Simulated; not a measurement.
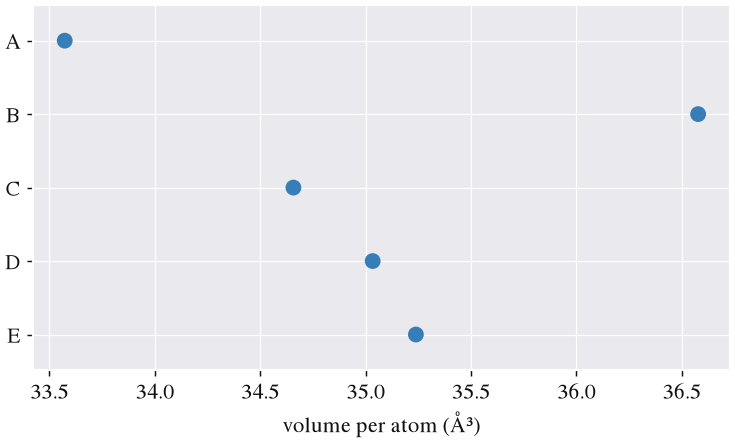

Plotted: volume per atom by functional for InSb. The labels are replaced by letters. In alphabetical order the cases are: HSE06; LDA; PBE; PBEsol; r2SCAN.

How it was computed, with an electronic-structure code: relaxed lattice of one prototype by several density functionals, zero stress, symmetry kept, spin-unpolarised plane waves.

prototype wurtzite; atoms in cell 4; periodic directions 3.

> Which letter stands for which functional?

A: LDA (33.6 Å³); B: PBE (36.6 Å³); C: PBEsol (34.7 Å³); D: HSE06 (35.0 Å³); E: r2SCAN (35.2 Å³).

Cost: 5 timed runs behind this (inputs of 4 atoms) took 20 s to 5.4 min of wall time each (median 22 s), on 2 threads of Arm Neoverse V1. The hosts were shared with other jobs. The program was a development build.
